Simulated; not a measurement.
# Calculations on ThH$_{2}$

Part 1: Relaxation

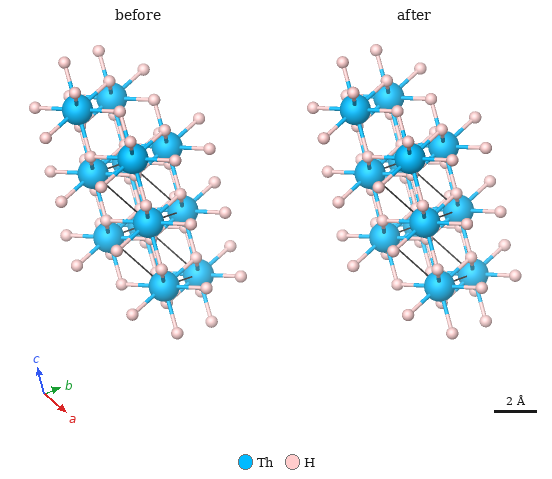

The structure of a crystal of ThH2 (built on the ThH2 type) (coarse preliminary run) before (left) and after (right) a relaxation, at one scale.

A ball-and-stick model of the cell of the calculation, repeated 1 × 1 × 2 with one cell outlined, seen slightly off an axis.

Case: volume 13.736 Å^3/atom.

Level of theory: DFT LDA, scalar-relativistic, plane waves, PAW. Set-up: plane-wave cutoff 420 eV; k-point mesh 6 × 6 × 6; occupations gaussian; smearing width 0.05 eV; no spin polarisation; cell relaxed at fixed volume; force threshold 0.04 eV/Å; at most 40 steps.

Q: Summarise the run.

A: No atom moves by more than 0.005 Å relative to the cell. The drawn cell changes at constant volume: a = b = c 3.828 → 3.817 Å (−0.3 %), α 117.1° → 116.4°, β 117.1° → 116.4°, γ 95.1° → 96.4°. The space group stays I4/mmm (No. 139). The energy falls by 1.1 meV per atom in 1 accepted move (2 points after the start). All forces vanish by symmetry, so only the cell relaxes. The pressure goes from −4.75 to −4.99 GPa. At 1 point the geometry stayed and the basis and grid were re-selected for the new cell (energy shift of less than 0.05 meV per atom at most each time).

Part 2: Relaxation

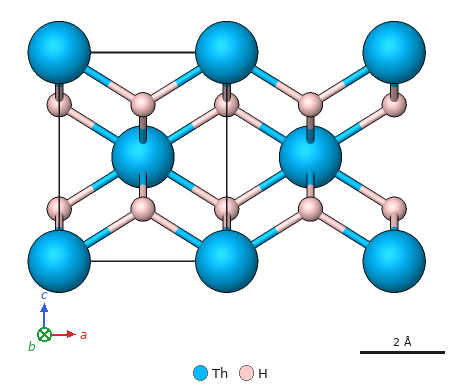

Starting structure of solid ThH2 (built on the ThH2 type). Style: ball-and-stick. Shown: the conventional cell (2 times the calculation's cell), repeated 2 × 1 × 1 with one cell outlined, along the b axis. Lengths and directions refer to the drawn axes.

Method: DFT LDA, scalar-relativistic, plane waves, PAW.

Input
```yaml
crystal:
  lattice:
    - [-2.0009806577, 2.0009806577, 2.4945502252]
    - [2.0009806577, -2.0009806577, 2.4945502252]
    - [2.0009806577, 2.0009806577, -2.4945502252]
  atoms:
    - { symbol: Th, position: [0.0, 0.0, 0.0] }
    - { symbol: H, position: [0.75, 0.25, 0.5] }
    - { symbol: H, position: [0.25, 0.75, 0.5] }
basis:
  ecutwfc: 420
  ecutrho_ratio: 4
kpoints:
  mp_grid: { grid: [12, 12, 12] }
hamiltonian:
  xc: lda
scf:
  occupations: { method: gaussian, width: 0.05 }
output:
  forces: true
  stress: true
  eigenvalues: true
relax:
  f_tol: 0.01
  max_steps: 40
  cell: { stress_tol: 0.1, fix: [volume] }
```

Command:
```bash
dft run input.yaml --threads 4 --pin off --max-ram 4096MiB --backend cpu --events-out ev --progress --plain --runs-dir out
```

Question: Predict the outcome.

Answer: After 3 accepted moves (4 points after the start) the energy has fallen by 1.9 meV per atom. All forces vanish by symmetry, so only the cell relaxes. Pressure: −2.31 GPa at the start and −3.16 GPa at the end. At 1 point the geometry stayed and the basis and grid were re-selected for the new cell (energy shift of 0.1 meV per atom at most each time). No atom moves by more than 0.005 Å relative to the cell. The drawn cell changes at constant volume: a = b 4.002 → 4.080 Å (+2.0 %), c 4.989 → 4.799 Å (−3.8 %). Some distances before and after: Th1–H2 2.358 → 2.367 Å. Among the angles between lasting bonds that change: Th1–H2–Th1 116.1° → 119.1°. The space group stays I4/mmm (No. 139).

Final geometry:

```xyz
3
Lattice="-2.0402 2.0402 2.3995 2.0402 -2.0402 2.3995 2.0402 2.0402 -2.3995" Properties=species:S:1:pos:R:3 pbc="T T T"
Th    2.0402    2.0402    2.3995
H     0.0000    2.0402    1.1997
H     2.0402    0.0000    1.1997
```

After the run, drawn alike:

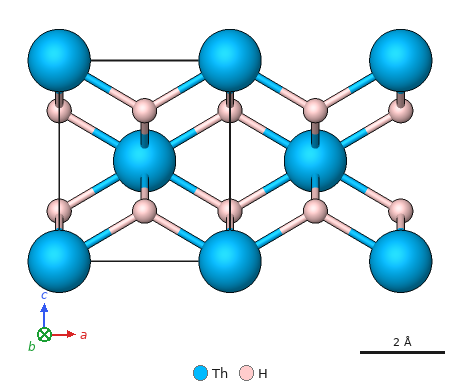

Part 3: A change

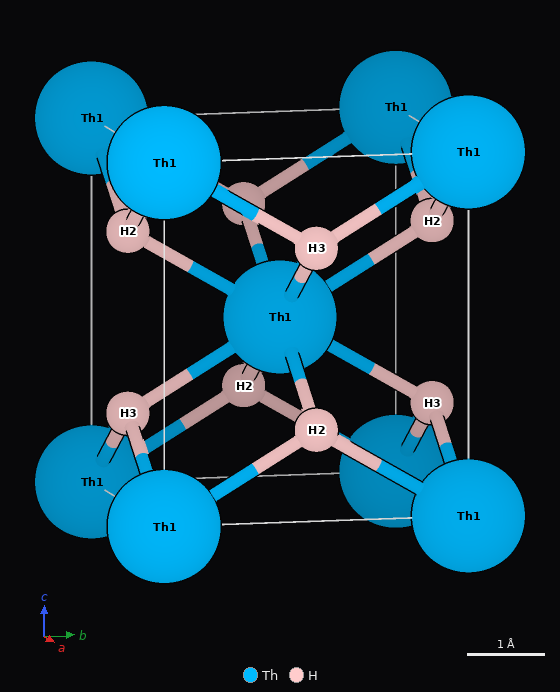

This is a crystal of ThH2 (built on the ThH2 type). Style: ball-and-stick. Shown: the conventional cell (2 times the calculation's cell), slightly off an axis. Lengths and directions refer to the drawn axes.

These are results of DFT LDA, scalar-relativistic, plane waves, PAW, not measurements. (plane-wave cutoff 420 eV; k-point mesh 12 × 12 × 12; occupations gaussian; smearing width 0.05 eV; no spin polarisation)

Now this is done to it. The volume is changed by +4.0 %. The cell's shape and the atoms are relaxed at that volume.

Question: What is the effect?

Answer: Energy change: +15.2 meV per atom. Pressure: −3.2 GPa before, −6.0 GPa after. The volume changes by +4.0 %, with a = b 4.080 → 4.078 Å (−0.1 %), c 4.799 → 4.997 Å (+4.1 %). No atom moves by more than 0.005 Å relative to the cell. Among the bonded contacts that change: H–Th 2.367 → 2.391 Å. The space group stays I4/mmm (No. 139).

Drawn alike, the variant:

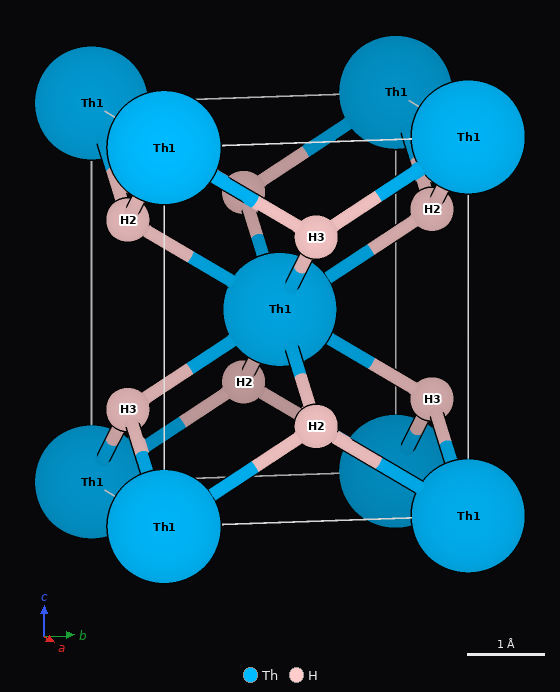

Run times: 3 timed runs behind this (LDA fixed-volume relaxation; inputs of 3 atoms) took 2.3 to 13 s of wall time each, on 4 threads (processor not recorded). The program was a development build.
